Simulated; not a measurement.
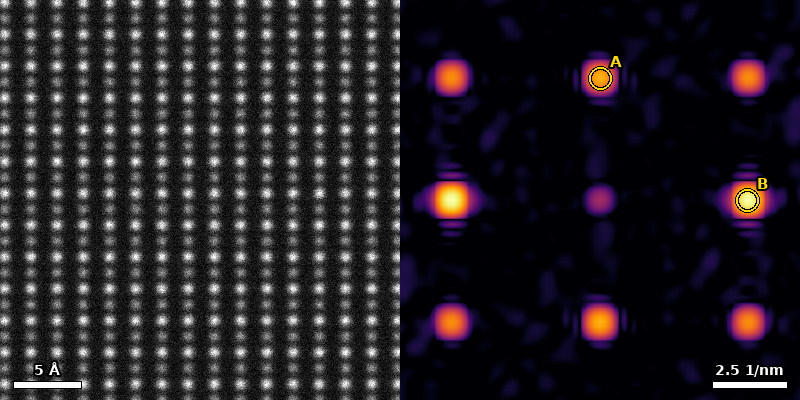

HAADF-like image of Ni (P6/mmm, No. 191) along [210]. Simulated incoherent Z contrast: every atom adds Z^1.7 spread by a probe of 0.60 Å full width; channelling and multiple scattering are left out. The probe carries 25 % of its weight in a tail 2.5 times as wide. The display is stretched by a gamma of 0.8; percentages refer to the linear signal. Shot noise was added. Structure: the input geometry of an electronic-structure calculation (not necessarily at equilibrium); the starting structure was generated, so it need not be a known form of this composition.

The right panel is the modulus of the image's Fourier transform on a logarithmic scale.

a = 3.934 Å, b = 3.934 Å, c = 2.385 Å, α = 90.00°, β = 90.00°, γ = 120.00°

> Index the marked spots and give their plane spacings (the zone axis points at the viewer; indices equivalent by symmetry, or all signs reversed, are as good).

A: (0 0 -1), d = 2.38 Å; B: (1 -2 0), d = 1.97 Å. A and B enclose 90°, and every spot obeys the zone law hu + kv + lw = 0 for [210].

Run time: the run behind this (3 atoms in its input) took 59 s of wall time on 2 threads of Arm Neoverse V1. Command: `dft run input.yaml --threads 2 --pin off --max-ram 5120MiB --backend cpu --events-out ev --progress --plain --runs-dir out`. The host was shared, and the program was a development build.
